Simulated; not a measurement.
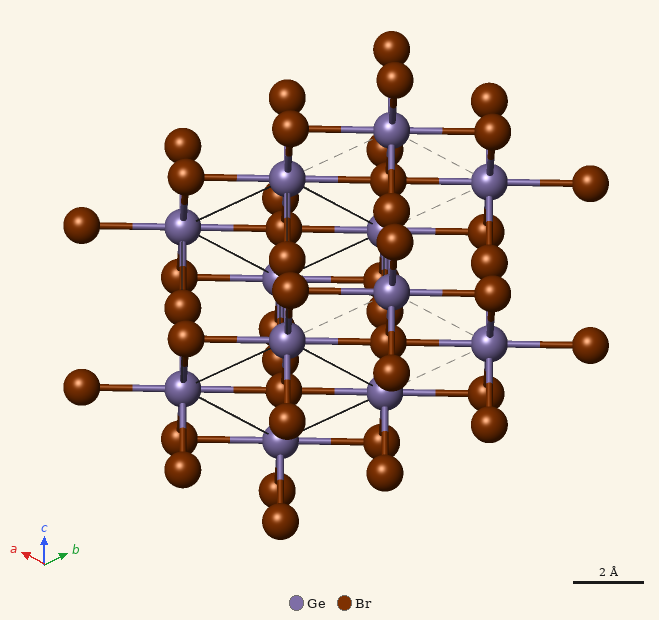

Structure drawing (ball-and-stick), viewed from a general direction. A 1×2×1 array of cells is drawn; the conventional unit cell has the solid edges. Outside the box, the atoms bonded to those within are drawn.

GeBr$_{2}$, space group P4/mmm (No. 123), a = 4.12 Å, b = 4.12 Å, c = 5.36 Å, α = 90.00°, β = 90.00°, γ = 90.00°.

All computed values are from DFT PBE, scalar-relativistic, plane waves, PAW. Settings: a cutoff energy of 420 eV, Brillouin-zone sampling on a 10×10×8 mesh, Gaussian smearing of 0.01 eV, no spin polarisation.

Is the electronic structure metallic or gapped?

A semiconductor at this level, with a gap of 0.13 eV on the k-mesh (the true edges may lie between mesh points, so the gap can be somewhat smaller).

It goes back to a structure type filled with these elements by a generator (whether the compound takes this form wasn't checked). The structure drawn was relaxed with DFT PBE, scalar-relativistic, plane waves, PAW.

Timing: the PBE cell relaxation behind this (3 atoms in its input) took 31 s (wall time) on one thread of Arm Neoverse V2, with a peak memory of 0.44 GiB. The host was shared with other jobs. The program was a development build.
